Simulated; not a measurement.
**Run report: B9H2SN9, nudged elastic band (part 2 of 2)**

The same run, continued: B9H2SN9 (slab, 21 atoms in the cell); DFT PBE-D3(BJ), scalar-relativistic, plane waves, PAW, no spin polarisation; cutoff 420 eV, 2×2×1 k-mesh, Fermi–Dirac smearing of 0.05 eV. One setting was made poor on purpose. It belongs to a series of runs on one base structure; here: band between the two ends.

Geometry of the input (Å; fractional positions):
```
7.5300  0.0000  0.0000
-3.7650  6.5212  0.0000
0.0000  0.0000  13.0000
B  0.0108  0.0142  0.0637
N  0.2331  0.1254  0.0634
B  0.0110  0.3477  0.0640
N  0.2331  0.4587  0.0635
B  0.0109  0.6810  0.0639
N  0.2331  0.7921  0.0641
B  0.3441  0.0141  0.0639
N  0.5664  0.1254  0.0650
B  0.3444  0.3479  0.0633
N  0.5665  0.4588  0.0626
B  0.3442  0.6809  0.0641
N  0.5665  0.7921  0.0642
B  0.6775  0.0141  0.0647
N  0.8998  0.1254  0.0646
B  0.6776  0.3479  0.0637
N  0.8998  0.4587  0.0641
B  0.6775  0.6809  0.0637
N  0.8998  0.7920  0.0639
S  0.3680  0.2702  0.3413
H  0.1985  0.1717  0.2820
H  0.4722  0.2106  0.2787
```

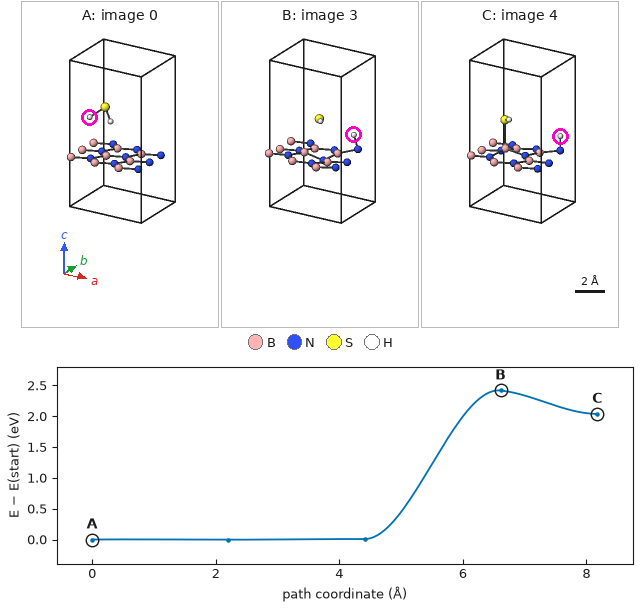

Figure 1. Images of the last band (counted from 0; ball-and-stick, simulation cell, with the vacuum cut short, seen slightly off an axis), with the moving atom and its periodic copies ringed, above the energy along the path; the line is a cubic interpolation that uses the forces. The highest image is number 3, 2.419 eV above the start and 0.380 eV above the end (the climbing image); the end lies 2.039 eV above the start. The path is 8.17 Å long, and H20 moves most (5.15 Å). The band converged in 31 iterations.

```
Free energy (F): -5815.108029 eV
Harris-Foulkes:  -5815.108029 eV  (|F-HF|=3.64e-8)
Internal energy: -5815.108029 eV  (E = F + TS)
E sigma→0 (E₀):  -5815.108029 eV
Fermi energy:    -0.448035 eV
--- Per-component energies (eV) ---
  E_band       = -822.822064
  E_kinetic    = 1774.624025
  E_local      = -18904.015169  (includes V_loc(G=0)·N_el)
  E_nonlocal   = 550.736360
  E_hartree    = 8550.936228
  E_xc         = -941.104581
  E_vxc        = -1135.041615  (∫ρ·V_xc dr)
  E_paw        = -2461.920033  (= ΣΔE_a)
  E_vpaw       = -211.003104  (= ΣTr[D̂ρ^β])
  E_aug_tail   = -0.001437  (compensation charges beyond the density's cutoff)
  E_ewald      = 5617.366827
  E_disp       = -1.730250  (pairwise vdW)
  E_smearing   = -0.000000  (= −TS)
  E_closure    = -0.000000  (closes the sum)
  Σ components = -5815.108029   (vs F -5815.108029, Δ=0.00e0)
--- Forces (eV/Å), atoms counted from 1 ---
  atom   1  B     -0.03952164     0.04105518     0.02364225
  atom   2  N      0.06154423    -0.09107714     0.01514115
  atom   3  B      0.02207722     0.01197116     0.00258413
  atom   4  N     -0.05024120     0.03494959    -0.02896068
  atom   5  B      0.01838627    -0.02457364     0.00419308
  atom   6  N     -0.01362325     0.03674849     0.00867414
  atom   7  B      0.01142458     0.01145348    -0.00618660
  atom   8  N      0.02639506     0.00120324    -0.01663929
[...]
  atom   9  B     -0.01358667     0.07245315     0.02138134
  atom  10  N      0.05864472    -0.06004901     0.00790870
  atom  11  B      0.00479830    -0.04063112    -0.00371409
  atom  12  N     -0.01144527     0.05522046     0.01795098
  atom  13  B     -0.01049161    -0.01818033     0.00350799
  atom  14  N     -0.00835834    -0.00641318    -0.01440639
  atom  15  B     -0.03324365     0.03136507    -0.00180194
  atom  16  N     -0.02763313    -0.00038339    -0.03255038
  atom  17  B      0.07556607    -0.00984921     0.01333296
  atom  18  N     -0.12484009    -0.11690654     0.12621508
  atom  19  S      0.00077199    -0.01143763    -0.01615570
  atom  20  H      0.04702335     0.06771262    -0.13848173
  atom  21  H      0.00631962     0.01541122     0.01431014
  max |Σ_I F_I| component: 5.49e-5 eV/Å
--- Band table (eV) ---
  k-point 0: bands = ["-21.5311", "-20.2282", "-19.3626", "-19.2909", "-19.2143", "-19.1071", "-19.0356", "-17.6702", "-17.5707", "-12.9872", "-11.5255", "-11.3988", "-11.2029", "-10.9043", "-10.7070", "-10.5525", "-10.4643", "-10.4460", "-10.3862", "-10.1961", "-9.6309", "-8.1314", "-7.4081", "-7.3755", "-7.3652", "-7.1693", "-7.0215", "-6.9334", "-6.2291", "-6.1844", "-6.0433", "-5.9395", "-5.9063", "-4.9269", "-4.9035", "-4.8056", "-4.1155", "-3.5486", "-1.9434", "-1.6340", "1.0869", "1.2473", "1.3157", "1.9566", "2.6785", "3.2607", "3.2853", "3.4137", "3.5294", "3.5853", "3.6526", "3.9450", "4.5892", "4.7861", "5.0972", "5.2100", "5.3551", "5.5257", "5.7508", "6.0374", "6.1870"]
  k-point 1: bands = ["-21.3473", "-20.5405", "-19.9868", "-19.6532", "-18.7956", "-18.2553", "-18.2189", "-18.0790", "-17.9885", "-12.9784", "-12.4410", "-11.8466", "-11.6684", "-11.5618", "-11.5296", "-10.4890", "-9.3202", "-9.1225", "-8.9891", "-8.8512", "-8.7638", "-8.5736", "-7.8577", "-7.7548", "-7.5921", "-7.4168", "-7.4071", "-7.0556", "-6.7643", "-6.6174", "-6.1101", "-5.9345", "-5.5074", "-5.1366", "-4.5880", "-4.5126", "-4.4045", "-4.3074", "-1.9705", "-1.6164", "0.7521", "1.5112", "1.7533", "1.8060", "2.2357", "2.4251", "2.6702", "3.3837", "3.4575", "3.6982", "4.2006", "4.3398", "4.3500", "4.5346", "4.6151", "4.7980", "5.4004", "5.6514", "5.8767", "5.9913", "6.1200"]
  k-point 2: bands = ["-21.3464", "-20.5514", "-19.9665", "-19.6572", "-18.8011", "-18.2577", "-18.1932", "-18.1349", "-17.9584", "-12.9888", "-12.4411", "-11.7864", "-11.7170", "-11.5851", "-11.4734", "-10.4888", "-9.3143", "-9.0994", "-9.0416", "-8.9041", "-8.7535", "-8.6219", "-7.9387", "-7.7245", "-7.5173", "-7.4256", "-7.3868", "-7.0224", "-6.6595", "-6.6426", "-6.0426", "-6.0053", "-5.6082", "-5.0600", "-4.6160", "-4.5463", "-4.4068", "-4.2792", "-1.9702", "-1.6232", "0.6814", "1.5291", "1.7798", "1.8947", "2.1361", "2.4387", "2.6414", "3.4103", "3.4935", "3.5720", "4.2353", "4.2808", "4.4707", "4.5574", "4.7343", "4.9681", "5.5032", "5.6720", "5.9172", "5.9665", "6.1290"]
  k-point 3: bands = ["-21.3288", "-20.6343", "-19.8416", "-19.6664", "-18.8827", "-18.3092", "-18.1576", "-18.0956", "-17.9464", "-13.0146", "-12.4199", "-11.8828", "-11.6860", "-11.5496", "-11.4616", "-10.4887", "-9.2475", "-9.0493", "-8.9529", "-8.9322", "-8.7518", "-8.6534", "-8.0556", "-7.7981", "-7.5593", "-7.4795", "-7.2360", "-6.9719", "-6.7613", "-6.6511", "-6.0580", "-5.8277", "-5.6412", "-5.2966", "-4.5390", "-4.4956", "-4.3480", "-4.2981", "-1.9224", "-1.6427", "0.7590", "1.4528", "1.7332", "1.9668", "2.0986", "2.4350", "2.7038", "3.3835", "3.5496", "3.6914", "4.0212", "4.2170", "4.4256", "4.4737", "4.6153", "5.0074", "5.5804", "5.6670", "5.8776", "6.0755", "6.1645"]
this run last wrote the band of iteration 31 to [file]
--- NEB band (5 images, 31 band iterations, 640 SCF iterations) ---
  forward barrier  = 2.418595 eV
  backward barrier = 0.379770 eV
  lagrangian_above_aufbau_ev (what the smearing adds, to first order; not taken off the barriers): saddle image -0.000000 eV, end points -0.000000 and -0.000000 eV
  climbing image's point = of an order that was not read
  energies are F+E_penalty+E_count in eV, relative to image 0
  image     s (Å)  Δ vs image 0  max|band force component| (eV/Å)
      0    0.0000      0.000000                                 —
      1    2.2045     -0.002485                          3.638e-3
      2    4.4084      0.007757                          2.236e-3
  *   3    6.6122      2.418595                          1.291e-1
      4    8.1738      2.038825                                 —
  climbing-image geometry (image 3):
  cell:  # Å, volume = 638.3574 Å³
    - [7.53, 0.0, 0.0]
    - [-3.765, 6.521171, 0.0]
    - [0.0, 0.0, 13.0]
  atoms:
    - { symbol: B, position: [-0.005527582987822357, -0.007343983936231814, 0.08537644697898318] }
    - { symbol: N, position: [0.21255044159359043, 0.09702684787962759, 0.08279251927152527] }
    - { symbol: B, position: [-0.007765615744027565, 0.3188311687226903, 0.07021420518612215] }
    - { symbol: N, position: [0.21182010195244352, 0.4300798474214592, 0.0692149174653705] }
    - { symbol: B, position: [-0.007745611406146047, 0.6464803785523308, 0.07583411676296992] }
    - { symbol: N, position: [0.210433095806789, 0.7624971366244495, 0.07003711585404736] }
    - { symbol: B, position: [0.3226915015979077, -0.014079037282022996, 0.07396616154092277] }
    - { symbol: N, position: [0.5447341732639218, 0.09555112577917332, 0.06764259336725709] }
    - { symbol: B, position: [0.33052015874052304, 0.32458717114265556, 0.08320261643872653] }
    - { symbol: N, position: [0.5468053450386747, 0.4281737100054622, 0.046180367223755674] }
    - { symbol: B, position: [0.32118547438524847, 0.6500905301877911, 0.06522745220995192] }
    - { symbol: N, position: [0.5440273640650044, 0.7619712975994023, 0.06368026963534235] }
    - { symbol: B, position: [0.6555978652088054, -0.0158659793675443, 0.0699838460502363] }
    - { symbol: N, position: [0.8786373223291372, 0.09535373289116426, 0.07594962539073476] }
    - { symbol: B, position: [0.6557023631808936, 0.31810493253468775, 0.059478646992449] }
    - { symbol: N, position: [0.8791309806620198, 0.42885762729257093, 0.0662285595517623] }
    - { symbol: B, position: [0.6438915022149251, 0.6423632422740398, 0.06835863562038456] }
    - { symbol: N, position: [0.8745971251406157, 0.7584820967196432, 0.09871897499419442] }
    - { symbol: S, position: [0.47505047102869247, 0.46324041101328123, 0.2639486518667676] }
    - { symbol: H, position: [0.8325328855663556, 0.7246947843142743, 0.17830602759012995] }
    - { symbol: H, position: [0.5497246283624473, 0.3334974296310958, 0.27296607750836643] }
```

## The last band as extended XYZ (Å, eV, eV/Å)
```
21
Lattice="7.5300 0.0000 0.0000 -3.7650 6.5212 0.0000 0.0000 0.0000 13.0000" Properties=species:S:1:pos:R:3:forces:R:3 image=0 energy=-5817.52662
B     0.0280    0.0923    0.8276   -0.0023  -0.0021   0.0004
N     1.2830    0.8176    0.8239   -0.0014   0.0013  -0.0004
B    -1.2262    2.2676    0.8326   -0.0034   0.0004  -0.0013
N     0.0283    2.9914    0.8256    0.0000  -0.0013   0.0048
B    -2.4817    4.4406    0.8313   -0.0015  -0.0010  -0.0011
N    -1.2267    5.1651    0.8334    0.0007   0.0000  -0.0001
B     2.5376    0.0921    0.8301    0.0012  -0.0025   0.0009
N     3.7926    0.8180    0.8447    0.0004  -0.0002   0.0006
B     1.2835    2.2685    0.8228    0.0022   0.0010  -0.0009
N     2.5386    2.9916    0.8136   -0.0031  -0.0009   0.0036
B     0.0287    4.4401    0.8333   -0.0005   0.0039  -0.0023
N     1.2832    5.1653    0.8351   -0.0013  -0.0004   0.0011
B     5.0485    0.0922    0.8413   -0.0001  -0.0005  -0.0021
N     6.3034    0.8177    0.8395   -0.0002   0.0010   0.0008
B     3.7927    2.2685    0.8276    0.0009   0.0020  -0.0011
N     5.0483    2.9915    0.8327    0.0013  -0.0009   0.0010
B     2.5379    4.4401    0.8279    0.0002   0.0011  -0.0017
N     3.7932    5.1651    0.8306    0.0005   0.0012   0.0005
S     1.7538    1.7620    4.4363    0.0169   0.0010  -0.0024
H     0.8487    1.1195    3.6663   -0.0122  -0.0061  -0.0057
H     2.7626    1.3732    3.6237    0.0016   0.0031   0.0050
21
Lattice="7.5300 0.0000 0.0000 -3.7650 6.5212 0.0000 0.0000 0.0000 13.0000" Properties=species:S:1:pos:R:3:forces:R:3 image=1 energy=-5817.52911
B    -0.0339    0.0476    0.8206    0.0012   0.0024   0.0001
N     1.2207    0.7716    0.8049   -0.0015  -0.0020  -0.0026
B    -1.2889    2.2207    0.8283    0.0009   0.0006   0.0001
N    -0.0340    2.9455    0.8241    0.0008   0.0018   0.0022
B    -2.5444    4.3948    0.8260    0.0011   0.0021   0.0000
N    -1.2892    5.1193    0.8267    0.0008  -0.0001   0.0005
B     2.4738    0.0468    0.8203   -0.0018   0.0029   0.0002
N     3.7303    0.7721    0.8382    0.0013  -0.0008   0.0005
B     1.2196    2.2196    0.8172    0.0001  -0.0028   0.0002
N     2.4757    2.9458    0.8233    0.0004   0.0032   0.0002
B    -0.0345    4.3942    0.8282   -0.0022  -0.0007  -0.0001
N     1.2209    5.1193    0.8333    0.0010   0.0000  -0.0012
B     4.9870    0.0474    0.8340   -0.0017   0.0007   0.0000
N     6.2408    0.7718    0.8285   -0.0016  -0.0020  -0.0001
B     3.7317    2.2221    0.8261   -0.0023  -0.0017   0.0002
N     4.9858    2.9455    0.8284   -0.0019   0.0004  -0.0006
B     2.4765    4.3957    0.8244   -0.0016   0.0004   0.0000
N     3.7309    5.1194    0.8242   -0.0020  -0.0020   0.0015
S     2.1349    1.7908    4.4364    0.0037  -0.0005   0.0001
H     2.0756    2.8676    3.6215    0.0024  -0.0004  -0.0005
H     2.9496    1.1461    3.5704    0.0030  -0.0018  -0.0005
21
Lattice="7.5300 0.0000 0.0000 -3.7650 6.5212 0.0000 0.0000 0.0000 13.0000" Properties=species:S:1:pos:R:3:forces:R:3 image=2 energy=-5817.51887
B    -0.0136   -0.0940    0.8132   -0.0006  -0.0010   0.0023
N     1.2418    0.6303    0.8119    0.0005   0.0008   0.0015
B    -1.2674    2.0794    0.8057   -0.0001  -0.0006  -0.0002
N    -0.0133    2.8037    0.7970   -0.0003  -0.0001   0.0004
B    -2.5224    4.2525    0.8091   -0.0003  -0.0006   0.0007
N    -1.2682    4.9773    0.8105    0.0000   0.0006   0.0004
B     2.4966   -0.0952    0.8091    0.0002  -0.0012   0.0006
N     3.7516    0.6301    0.8089   -0.0002   0.0008  -0.0001
B     1.2408    2.0800    0.7965   -0.0007   0.0002   0.0007
N     2.4971    2.8034    0.7817    0.0007  -0.0004  -0.0021
B    -0.0130    4.2521    0.8041    0.0001  -0.0007  -0.0009
N     1.2418    4.9774    0.7993    0.0000   0.0008   0.0008
B     5.0070   -0.0951    0.8073   -0.0004  -0.0010  -0.0007
N     6.2617    0.6299    0.8103   -0.0001   0.0007   0.0008
B     3.7521    2.0793    0.7944    0.0001  -0.0007  -0.0003
N     5.0068    2.8037    0.8043    0.0001   0.0000  -0.0003
B     2.4953    4.2525    0.7942   -0.0006  -0.0006   0.0002
N     3.7512    4.9769    0.8155    0.0002   0.0004   0.0014
S     2.1300    3.1119    4.4521   -0.0006  -0.0002  -0.0023
H     2.8507    3.9342    3.6570    0.0035   0.0007  -0.0009
H     2.4736    2.0372    3.7080   -0.0014   0.0019  -0.0016
21
Lattice="7.5300 0.0000 0.0000 -3.7650 6.5212 0.0000 0.0000 0.0000 13.0000" Properties=species:S:1:pos:R:3:forces:R:3 image=3 energy=-5815.10803
B    -0.0140   -0.0479    1.1099   -0.0395   0.0411   0.0236
N     1.2352    0.6327    1.0763    0.0615  -0.0911   0.0151
B    -1.2589    2.0792    0.9128    0.0221   0.0120   0.0026
N    -0.0242    2.8046    0.8998   -0.0502   0.0350  -0.0290
B    -2.4923    4.2158    0.9858    0.0184  -0.0246   0.0042
N    -1.2862    4.9724    0.9105   -0.0136   0.0367   0.0087
B     2.4829   -0.0918    0.9616    0.0114   0.0115  -0.0062
N     3.7421    0.6231    0.8794    0.0264   0.0012  -0.0166
B     1.2667    2.1167    1.0816   -0.0136   0.0725   0.0214
N     2.5054    2.7922    0.6003    0.0586  -0.0600   0.0079
B    -0.0291    4.2394    0.8480    0.0048  -0.0406  -0.0037
N     1.2277    4.9689    0.8278   -0.0114   0.0552   0.0180
B     4.9964   -0.1035    0.9098   -0.0105  -0.0182   0.0035
N     6.2571    0.6218    0.9873   -0.0084  -0.0064  -0.0144
B     3.7398    2.0744    0.7732   -0.0332   0.0314  -0.0018
N     5.0052    2.7967    0.8610   -0.0276  -0.0004  -0.0326
B     2.4300    4.1890    0.8887    0.0756  -0.0098   0.0133
N     3.7300    4.9462    1.2833   -0.1248  -0.1169   0.1262
S     1.8330    3.0209    3.4313    0.0008  -0.0114  -0.0162
H     3.5405    4.7259    2.3180    0.0470   0.0677  -0.1385
H     2.8838    2.1748    3.5486    0.0063   0.0154   0.0143
21
Lattice="7.5300 0.0000 0.0000 -3.7650 6.5212 0.0000 0.0000 0.0000 13.0000" Properties=species:S:1:pos:R:3:forces:R:3 image=4 energy=-5815.48780
B     0.0797    0.0619    0.9498    0.0007  -0.0008   0.0035
N     1.3241    0.7084    0.9353   -0.0030  -0.0011  -0.0049
B    -1.1729    2.1813    0.8390   -0.0015  -0.0013   0.0016
N     0.0521    2.9018    0.8956   -0.0030   0.0006  -0.0101
B    -2.3904    4.3119    0.8759   -0.0025   0.0012  -0.0054
N    -1.1898    5.0654    0.7951    0.0039   0.0004   0.0026
B     2.5671    0.0021    0.8715   -0.0015  -0.0013   0.0007
N     3.8311    0.7200    0.8918    0.0010  -0.0008   0.0018
B     1.3094    2.1764    1.3474    0.0039   0.0005   0.0113
N     2.5876    2.8969    0.9320    0.0002   0.0030  -0.0035
B     0.0635    4.3230    0.8388    0.0000   0.0018   0.0018
N     1.3204    5.0657    0.8904   -0.0014   0.0015  -0.0029
B     5.0848   -0.0038    0.8944    0.0009  -0.0011  -0.0030
N     6.3423    0.7214    0.8912   -0.0005  -0.0003  -0.0015
B     3.8208    2.1735    0.8701    0.0017   0.0025  -0.0003
N     5.0874    2.8954    0.7946    0.0009  -0.0040   0.0026
B     2.5253    4.2978    0.9480    0.0006  -0.0022   0.0032
N     3.8365    5.0640    1.1922    0.0008   0.0012   0.0035
S     1.1772    2.2580    3.3645    0.0106  -0.0061   0.0046
H     3.8575    5.0501    2.2331    0.0005   0.0020  -0.0020
H     2.3287    1.6041    3.6496   -0.0123   0.0041  -0.0034
```

## Key numbers

- outcome: converged
- highest image above the start: 2.419 eV
- highest image above the end: 0.380 eV
- electrons treated: 80
- wall time: 13 min
- peak memory: 0.98 GiB

## Notes

A deliberately poor setting: loose force. The order of the saddle point was not checked.

Hardware used: one thread of Arm Neoverse V1. The host was shared, and the program was a development build.
